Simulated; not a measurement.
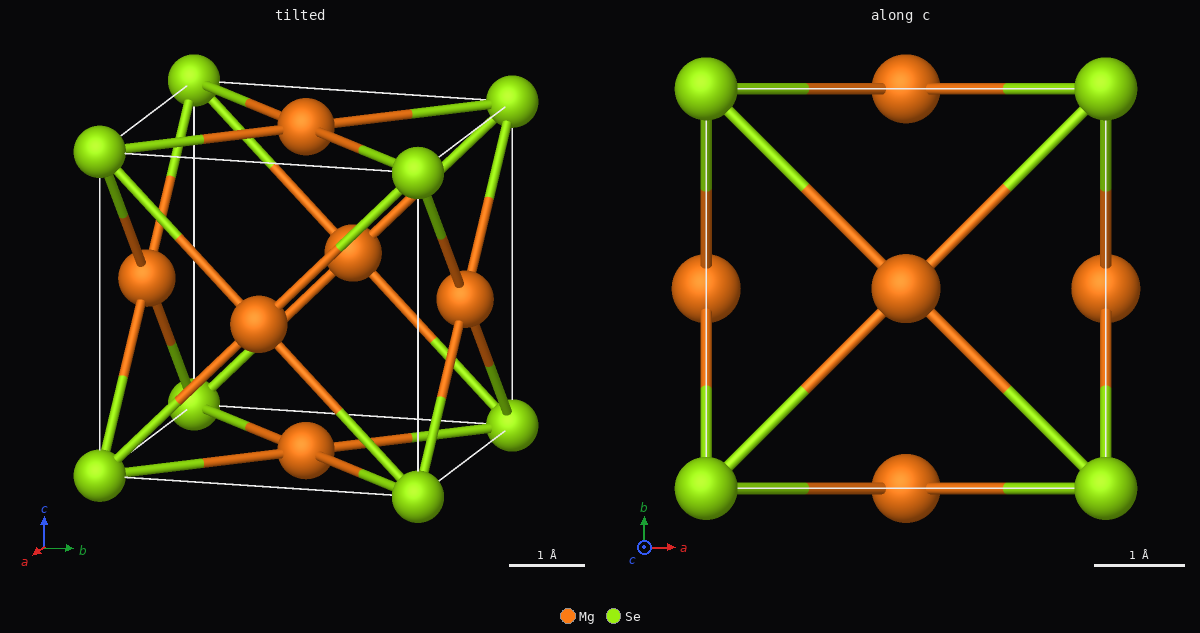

A ball-and-stick rendering, viewed slightly off an axis and along the c axis. One unit cell is framed, with atoms on its boundary repeated. Cell: a = 4.46 Å, b = 4.46 Å, c = 4.46 Å, α = 90.00°, β = 90.00°, γ = 90.00°.

It derives from a structure type filled with these elements by a generator (whether the compound takes this form wasn't checked). Earlier steps of the study may have refined or changed the cell and positions. A calculation with the program used it as input.

Question: In words:

Answer: The formula is Mg3Se. Within 0.01 Å the space group is Pm-3m (No. 221), primitive cubic: Cu₃Au (L1₂) type. One cell contains 3 Mg, 1 Se, 4 atoms in all. The Se atoms are each bonded to twelve Mg in a cuboctahedral arrangement at about 3.2 Å. The bonds build a three-dimensional framework.

Level of theory: DFT PBE, scalar-relativistic, plane waves, PAW. Settings were cutoff 420 eV, Brillouin-zone sampling on a 10×10×10 mesh, Gaussian smearing of 0.1 eV, no spin polarisation.

Question: Is it conducting or gapped at this level?

Answer: No gap: in this calculation bands cross the Fermi level.

Question: How charged are the atoms, by the Bader scheme?

Answer: Mg +0.64 e; Se -1.93 e.

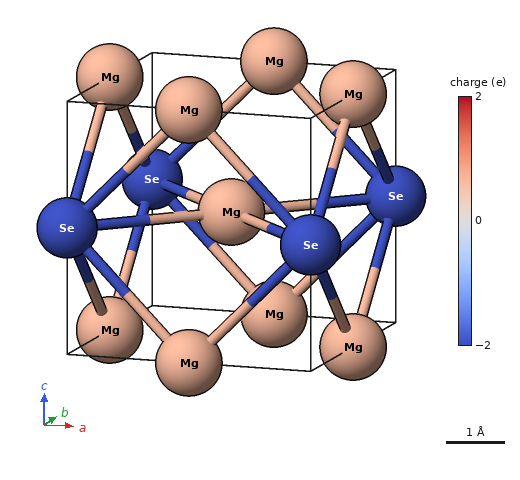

The atoms coloured by those charges. The run's cell of 4 atoms is drawn, so axes and origin can differ from the first picture.

Question: Do the forces and the stress vanish for this geometry?

Answer: Yes. All forces vanish to within 0.01 eV/Å. The pressure is 0.0 GPa, close to zero.

The PBE single point behind this (4 atoms in its input) needed 80 s on one thread of Intel Xeon Platinum 8259CL (Skylake/Cascade Lake), with a peak memory of 0.65 GiB. Launch command: `dft run input.yaml --threads 1 --pin off --max-ram 2048MiB --backend cpu --events-out ev --progress --plain --runs-dir out`. The host was shared, and the program was a development build.
